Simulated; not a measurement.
**Si33C32 (charge +2): geometry relaxation (part 2 of 2)**

Si33C32 (defect cell, 65 atoms in the cell, total charge +2); DFT, PBEsol, PAW, plane waves; cutoff 420 eV, 1×1×1 k-mesh, Fermi–Dirac smearing of 0.01 eV.

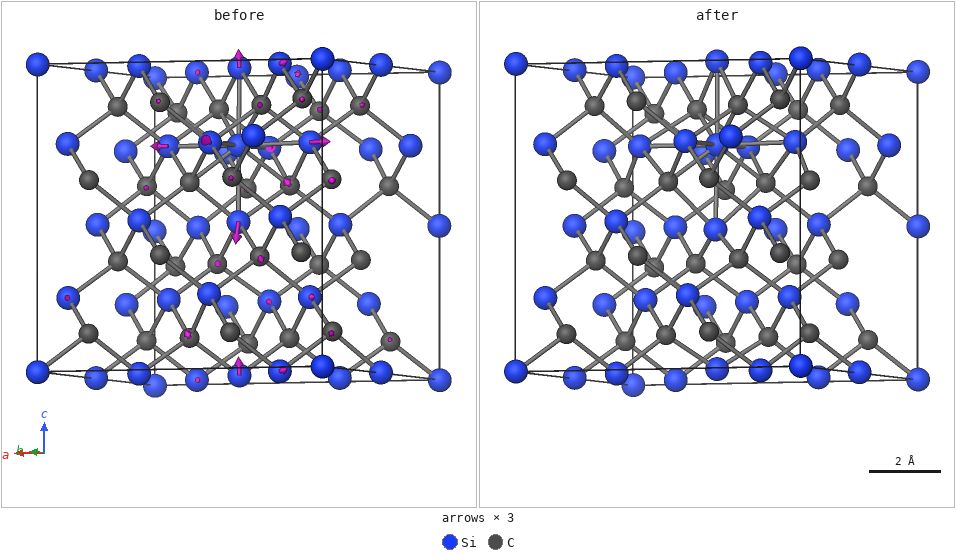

Fig. 1: Before (left) and after (right) the relaxation, at one scale (ball-and-stick view of the cell of the calculation (origin shifted), seen at an oblique angle). The pink arrows give the displacements, magnified 3 times. The energy falls by 73.0 meV per atom in 9 geometry steps. The largest force component goes from 6.8 to 0.0098 eV/Å. The line search rejected the trial steps at points 5, 7 (counted from 0) and went back. Si8 moves most: 0.23 Å. Largest moves by element: Si 0.23 Å, C 0.11 Å. The cell stays as it was. Distances before and after: Si8–Si33 2.165 → 2.400 Å, Si32–Si33 2.147 → 2.363 Å, Si20–Si33 2.187 → 2.400 Å, Si24–Si33 2.170 → 2.363 Å. Among the angles that change: C43–Si20–C53 110.6° → 96.3°, C41–Si8–C43 110.1° → 96.2°, C43–Si30–C63 109.5° → 96.2°. (Atoms are counted from 1 in the order of the input.)

```
SCF converged after 5 iterations
Free energy (F): -28434.909699 eV
Harris-Foulkes:  -28434.909699 eV  (|F-HF|=2.54e-9)
Internal energy: -28434.909691 eV  (E = F + TS)
E sigma→0 (E₀):  -28434.909695 eV
Entropy (-TS):   -0.000008 eV (-0.000 meV/atom)
Fermi energy:    11.528459 eV
--- Per-component energies (eV) ---
  E_band       = 948.058209
  E_kinetic    = 4363.722735
  E_local      = -3306.434315  (includes V_loc(G=0)·N_el)
  E_nonlocal   = 1682.450187
  E_hartree    = 1016.060323
  E_xc         = -3391.197255
  E_vxc        = -3525.090385  (∫ρ·V_xc dr)
  E_paw        = -19516.288493  (= ΣΔE_a)
  E_vpaw       = -298.709404  (= ΣTr[D̂ρ^β])
  E_aug_tail   = 0.000390  (compensation charges beyond the density's cutoff)
  E_ewald      = -9284.939980
  E_core_change = 1.716718  (= ΣΔE_core)
  E_smearing   = -0.000008  (= −TS)
  E_closure    = 0.000000  (closes the sum)
  E_deformation_potential = 36.934579  (in the stress; not in F)
  Σ components = -28434.909699   (vs F -28434.909699, Δ=0.00e0)
--- Forces (eV/Å), atoms counted from 1 ---
  atom   1  Si     0.00026473    -0.00011197    -0.00121617
  atom   2  Si     0.00003719     0.00032348     0.00035409
  atom   3  Si     0.00174406     0.00017344     0.00061751
  atom   4  Si     0.00227313     0.00138817    -0.00157430
  atom   5  Si     0.00041725     0.00088052     0.00114220
  atom   6  Si     0.00132101     0.00239643    -0.00094436
  atom   7  Si     0.00511013     0.00070172     0.00512229
  atom   8  Si     0.00323580     0.00283829     0.00465272
  atom   9  Si     0.00018128     0.00054369    -0.00255139
  atom  10  Si     0.00633472     0.00717181     0.00750746
  atom  11  Si     0.00122453     0.00088554     0.00306417
  atom  12  Si     0.00004058    -0.00228588     0.00006968
  atom  13  Si     0.00108572    -0.00070644     0.00267199
  atom  14  Si    -0.00276889     0.00101714     0.00039752
  atom  15  Si     0.00108589     0.00222728     0.00200669
  atom  16  Si     0.00161634     0.00107945    -0.00021259
  atom  17  Si     0.00032909    -0.00062984    -0.00054605
  atom  18  Si    -0.00050030     0.00348713     0.00080420
  atom  19  Si    -0.00190049     0.00143052     0.00286019
  atom  20  Si     0.00293001     0.00956688     0.00975801
  atom  21  Si    -0.00219012    -0.00034187    -0.00021977
  atom  22  Si    -0.00067063     0.00080969    -0.00081722
  atom  23  Si     0.00027405    -0.00125744     0.00104208
  atom  24  Si     0.00211464     0.00265614     0.00207657
  atom  25  Si     0.00049795    -0.00087804     0.00030159
  atom  26  Si     0.00240120    -0.00143401     0.00124787
  atom  27  Si     0.00091556    -0.00261513     0.00049176
  atom  28  Si     0.00163381    -0.00006460     0.00008352
  atom  29  Si     0.00203041    -0.00130415     0.00230761
  atom  30  Si     0.00270009     0.00555878     0.00208399
  atom  31  Si    -0.00013895     0.00049955     0.00109947
  atom  32  Si     0.00542138     0.00212310     0.00059607
  atom  33  Si    -0.00340764    -0.00757669    -0.00311888
  atom  34  C     -0.00029828    -0.00009642    -0.00168765
  atom  35  C     -0.00226676    -0.00220597    -0.00007595
  atom  36  C     -0.00139594     0.00000494    -0.00056626
  atom  37  C      0.00031961    -0.00236415    -0.00428478
  atom  38  C      0.00017891    -0.00085272    -0.00115485
  atom  39  C     -0.00078239    -0.00046263    -0.00244919
  atom  40  C     -0.00209837    -0.00051858    -0.00244153
  atom  41  C     -0.00042003     0.00327181    -0.00285940
  atom  42  C     -0.00281388    -0.00171062     0.00126807
  atom  43  C      0.00007639    -0.00242895    -0.00297742
  atom  44  C     -0.00025648    -0.00069545    -0.00101802
  atom  45  C     -0.00256627     0.00183368    -0.00216463
  atom  46  C     -0.00078027     0.00001099    -0.00128473
  atom  47  C      0.00105208    -0.00134949    -0.00229665
  atom  48  C      0.00029110    -0.00063906    -0.00079682
  atom  49  C     -0.00055828    -0.00144247     0.00029147
  atom  50  C      0.00039103    -0.00276074    -0.00275534
  atom  51  C     -0.00184184     0.00007887    -0.00165397
  atom  52  C     -0.00176431    -0.00155276    -0.00061400
  atom  53  C     -0.00746370     0.00140148    -0.00187206
  atom  54  C     -0.00262134    -0.00035488    -0.00082101
  atom  55  C     -0.00051575    -0.00102056    -0.00020821
  atom  56  C     -0.00048673     0.00020578    -0.00135928
  atom  57  C     -0.00236936    -0.00144094    -0.00108918
  atom  58  C     -0.00207260     0.00004265    -0.00243283
  atom  59  C     -0.00009840    -0.00400269    -0.00201641
  atom  60  C     -0.00055746    -0.00192349    -0.00047740
  atom  61  C     -0.00161292    -0.00001894    -0.00015690
  atom  62  C     -0.00054087    -0.00252523    -0.00017079
  atom  63  C     -0.00035975    -0.00247484     0.00060092
  atom  64  C      0.00016682    -0.00020844    -0.00107423
  atom  65  C     -0.00160886    -0.00238369    -0.00059083
  max |Σ_I F_I| component: 3.13e-5 eV/Å
--- Charged-cell corrections in eV (Makov–Payne, q = +2.000 e, ε = 9.700) ---
  F (periodic)     = -28434.909699  (uncorrected; the corrections below are reported, never added to it)
  E_corr1          = +0.966745  (monopole, q²α_M/2εL)
  F Makov-Payne    = -28433.942954  (F + E_corr1; no measured alignment; for a localised charge, not one spread in a band: unchecked)
--- Band table (eV) ---
  k-point 0: bands = ["-6.5456", "-5.1672", "-4.7930", "-4.7930", "-4.1775", "-3.9698", "-3.9696", "-3.6450", "-3.3698", "-3.3697", "-3.2605", "-2.8600", "-2.8598", "-2.6959", "-2.5116", "-2.4598", "-2.4597", "-2.1248", "-2.1247", "-2.0457", "-1.8238", "-1.6589", "-1.6587", "-1.4341", "-1.4340", "-1.4021", "-0.9680", "-0.9449", "-0.9448", "-0.8832", "-0.8832", "-0.8654", "0.9507", "1.4122", "1.4123", "1.7044", "2.0068", "2.0070", "2.1268", "2.1499",
      "2.1500", "2.3204", "2.3205", "2.3382", "2.5468", "2.5711", "2.6570", "2.6571", "2.8707", "2.8708", "2.9676", "3.0962", "3.0962", "3.1311", "4.0711", "4.1610", "4.1612", "4.2834", "4.4015", "4.4015", "4.4828", "4.4831", "4.5344", "4.5477", "4.5890", "4.5891", "4.8398", "4.8399", "4.8956", "5.1112", "5.4555", "5.4555", "5.7019", "5.7513", "5.7514", "5.9439", "5.9440", "5.9772", "6.0568", "6.0571",
      "6.1496", "6.2138", "6.2260", "6.2261", "6.2349", "6.2349", "6.3344", "6.5874", "6.5874", "6.6971", "6.7255", "6.7449", "6.7451", "7.0595", "7.1103", "7.1104", "7.2161", "7.2162", "7.2328", "7.3386", "7.4538", "7.4538", "7.6453", "7.6453", "7.6949", "7.6989", "7.7343", "7.7344", "7.7661", "7.7661", "7.7871", "8.0612", "8.0811", "8.0814", "8.1479", "8.2917", "8.2918", "8.3792", "8.6152", "8.6355",
      "8.6355", "8.6934", "8.6935", "9.0161", "9.0161", "9.0717", "9.3909", "9.3910", "11.4185", "11.6453", "11.6454", "12.8979", "12.8982", "12.9256", "13.1596", "13.4996", "13.5000", "13.5017", "13.6907", "13.6909", "13.7989", "13.8573", "13.8575", "14.0675", "14.5249", "14.5252", "14.5833", "14.6669", "14.7408", "14.7414", "14.8003", "14.8546", "14.8546", "14.9289", "14.9885", "14.9893", "15.1488", "15.1493", "15.2737", "15.4507",
      "15.5728", "15.5730", "15.8455", "15.8457", "15.8902", "16.0227", "16.3924", "16.4880", "16.4884", "16.5760", "16.5761", "16.6106", "16.9360", "16.9361", "16.9669", "17.0019", "17.0022", "17.0936", "17.1237", "17.1239", "17.1403", "17.2277", "17.2277", "17.3024", "17.3024", "17.3920", "17.4037", "17.4038", "17.4684", "17.5438", "17.5439", "17.5905", "17.6406", "17.6408"]
--- Relaxed structure (10 steps of the walk, 8 accepted, 0 SCFs on fresh bases) ---
  F+E_penalty+E_count = -28434.90969884 eV   max|allowed force component| = 9.758e-3 eV/Å
  atoms:
    - { symbol: Si, position: [0.0007823795179788464, 1.000804573527486, 0.9999899200813891] }
    - { symbol: Si, position: [0.00041264653972995194, 0.0004290502844301043, 0.49782406785090694] }
    - { symbol: Si, position: [0.0008226169814193884, 0.5002299382255133, 0.0017065199954667057] }
    - { symbol: Si, position: [1.001417180862409, 0.5008109138228509, 0.4956977368056221] }
    - { symbol: Si, position: [0.5002088587563236, 0.0008435087633917803, 1.0017108464114992] }
    - { symbol: Si, position: [0.5007908086731422, 0.0014361520106240548, 0.4956983625006743] }
    - { symbol: Si, position: [0.5006521520235785, 0.5007044085228173, 0.020952514965857497] }
    - { symbol: Si, position: [0.5047498608027087, 0.5047780134531613, 0.4743796656897925] }
    - { symbol: Si, position: [0.24833337015568202, 0.24835521039750547, 1.000722946415959] }
    - { symbol: Si, position: [0.24767402263876379, 0.24768026271675947, 0.49712623191016114] }
    - { symbol: Si, position: [0.24484483003373445, 0.7514789664763699, 1.000917210959918] }
    - { symbol: Si, position: [0.24833367136711768, 0.7512696451026176, 0.4978080024721374] }
    - { symbol: Si, position: [0.751464775424519, 0.2448737542813089, 0.0009273846842617528] }
    - { symbol: Si, position: [0.7512534763621156, 0.24835023195850078, 0.49780307530081824] }
    - { symbol: Si, position: [0.7504552476584395, 0.7504694051956305, 0.9999181117216643] }
    - { symbol: Si, position: [0.7514633644086157, 0.7514883054852487, 0.494317915083588] }
    - { symbol: Si, position: [0.24835800073682893, 0.00042908376667763964, 0.24987574555463665] }
    - { symbol: Si, position: [0.2462256792567762, 1.0014276000767137, 0.7502591997920377] }
    - { symbol: Si, position: [0.24623551061491683, 0.5008099771367421, 0.2508760662136231] }
    - { symbol: Si, position: [0.22496047889948553, 0.5046662796377269, 0.7541157783571144] }
    - { symbol: Si, position: [0.7505232085616398, 0.000812536485246217, 0.25025762262792633] }
    - { symbol: Si, position: [0.7522492290899564, 0.0008486712389507472, 0.7496798258766703] }
    - { symbol: Si, position: [0.7522418062562136, 0.5002372400371361, 0.2502919203002399] }
    - { symbol: Si, position: [0.7715199662340314, 0.5006800683454576, 0.7501376182166585] }
    - { symbol: Si, position: [1.000405758934313, 0.24838866842769863, 0.2498737976488502] }
    - { symbol: Si, position: [0.0014217673377966008, 0.24624468217715584, 0.7502600416782168] }
    - { symbol: Si, position: [1.0007796242656475, 0.7505490916246851, 0.25024798257641345] }
    - { symbol: Si, position: [0.0008173328549990846, 0.7522648008848359, 0.7496722994777852] }
    - { symbol: Si, position: [0.500788410525345, 0.24625061102116053, 0.2508831811854936] }
    - { symbol: Si, position: [0.5047555864507739, 0.22493338323749887, 0.7542409808282146] }
    - { symbol: Si, position: [0.5002095461950689, 0.7522625949916725, 0.25028610743684804] }
    - { symbol: Si, position: [0.5006498556101219, 0.7715255312975473, 0.750158953755944] }
    - { symbol: Si, position: [0.500286262463638, 0.5002989615098191, 0.7497159507775814] }
    - { symbol: C, position: [0.12519370479490294, 0.12521818098404633, 0.12539487811068514] }
    - { symbol: C, position: [0.12600342239986553, 0.1260148410085454, 0.6248067763807329] }
    - { symbol: C, position: [0.12525660672363076, 0.6248225216525898, 0.12502131469252134] }
    - { symbol: C, position: [0.12208639898198485, 0.6284349841344472, 0.6217741808459707] }
    - { symbol: C, position: [0.6248014884772458, 0.12527770874034147, 0.1250294522006283] }
    - { symbol: C, position: [0.6284141319228181, 0.12210811007354375, 0.621762588167466] }
    - { symbol: C, position: [0.6276735100256113, 0.627686371272054, 0.1281013538944622] }
    - { symbol: C, position: [0.6221951904976348, 0.6221821134415165, 0.6270329272771249] }
    - { symbol: C, position: [0.3733126308589971, 0.3733253995667289, 0.1288233926456908] }
    - { symbol: C, position: [0.3796181803894482, 0.3796480652469561, 0.6291016482961026] }
    - { symbol: C, position: [0.37518080873646154, 0.874229388065122, 0.12367585985826438] }
    - { symbol: C, position: [0.3733076463231491, 0.8793746869750156, 0.6227765431923937] }
    - { symbol: C, position: [0.8742139125757283, 0.3752070552680661, 0.12368196333320071] }
    - { symbol: C, position: [0.8793701731421717, 0.37331539118460433, 0.6227731282862846] }
    - { symbol: C, position: [0.875396738014284, 0.8754279883615419, 0.1248724885469389] }
    - { symbol: C, position: [0.874215024347625, 0.8742415422754493, 0.6246460222968288] }
    - { symbol: C, position: [0.3753404834387777, 0.12601561211547105, 0.37546381639932347] }
    - { symbol: C, position: [0.37228181177743697, 0.12209791551388588, 0.8778929416391911] }
    - { symbol: C, position: [0.37228573407819876, 0.6284435529503639, 0.37155191562975776] }
    - { symbol: C, position: [0.3775840934473661, 0.6221742461894652, 0.871641744992739] }
    - { symbol: C, position: [0.8759347507904494, 0.12522070618032577, 0.3746675502487884] }
    - { symbol: C, position: [0.8755626206636145, 0.12527696313246978, 0.874271187690426] }
    - { symbol: C, position: [0.8755596830017681, 0.6248237953206721, 0.37472583186168656] }
    - { symbol: C, position: [0.8786426190234525, 0.6276939470873316, 0.8771370032382798] }
    - { symbol: C, position: [0.12600175939854658, 0.37536215087456964, 0.37546404620637186] }
    - { symbol: C, position: [0.12209063171763039, 0.372321109799038, 0.8778817660798308] }
    - { symbol: C, position: [0.1251995255040797, 0.8759453950896096, 0.3746663521350253] }
    - { symbol: C, position: [0.12525263524171967, 0.8755720831742603, 0.8742664341341334] }
    - { symbol: C, position: [0.6284152589593339, 0.3723109602224549, 0.37155391677956384] }
    - { symbol: C, position: [0.62218510975252, 0.3775920904047823, 0.8716376127172935] }
    - { symbol: C, position: [0.6247993888427417, 0.8755788120291446, 0.37472281984248523] }
    - { symbol: C, position: [0.6276770396569751, 0.8786601895446462, 0.8771359572258378] }
--- Löwdin populations: 65 sites ---
  site symbol       q [e]
     0     Si      2.9399
     1     Si      2.9394
     2     Si      2.9328
     3     Si      2.9319
     4     Si      2.9329
     5     Si      2.9318
     6     Si      2.9155
     7     Si      2.9360
     8     Si      2.9344
     9     Si      2.9337
    10     Si      2.9447
    11     Si      2.9344
    12     Si      2.9447
    13     Si      2.9344
    14     Si      2.9369
    15     Si      2.9447
    16     Si      2.9395
    17     Si      2.9318
    18     Si      2.9318
    19     Si      2.9357
    20     Si      2.9399
    21     Si      2.9328
    22     Si      2.9328
    23     Si      2.9154
    24     Si      2.9395
    25     Si      2.9319
    26     Si      2.9399
    27     Si      2.9328
    28     Si      2.9318
    29     Si      2.9360
    30     Si      2.9328
    31     Si      2.9155
    32     Si      2.8314
    33      C      4.9451
    34      C      4.9420
    35      C      4.9458
    36      C      4.9535
    37      C      4.9458
    38      C      4.9535
    39      C      4.9516
    40      C      4.9077
    41      C      4.9794
    42      C      4.9589
    43      C      4.9630
    44      C      4.9794
    45      C      4.9630
    46      C      4.9794
    47      C      4.9627
    48      C      4.9631
    49      C      4.9420
    50      C      4.9535
    51      C      4.9535
    52      C      4.9077
    53      C      4.9451
    54      C      4.9459
    55      C      4.9458
    56      C      4.9516
    57      C      4.9420
    58      C      4.9535
    59      C      4.9451
    60      C      4.9459
    61      C      4.9535
    62      C      4.9078
    63      C      4.9459
    64      C      4.9516
  spilling = 0.011226 (of n_electrons = 258.000000)
```

Summary

| quantity | value |
| --- | --- |
| outcome | converged |
| electrons treated | 258 |
| free energy | −28434.9097 eV |
| Fermi energy | 11.528 eV |
| largest force (length of the vector) at the end | 0.014 eV/Å |
| wall time | 26 s (CPU time 2.7 min) |
| peak memory | 1.1 GiB |

Notes

The k-point mesh may be coarse for a cell of this size, so the results may not be converged.
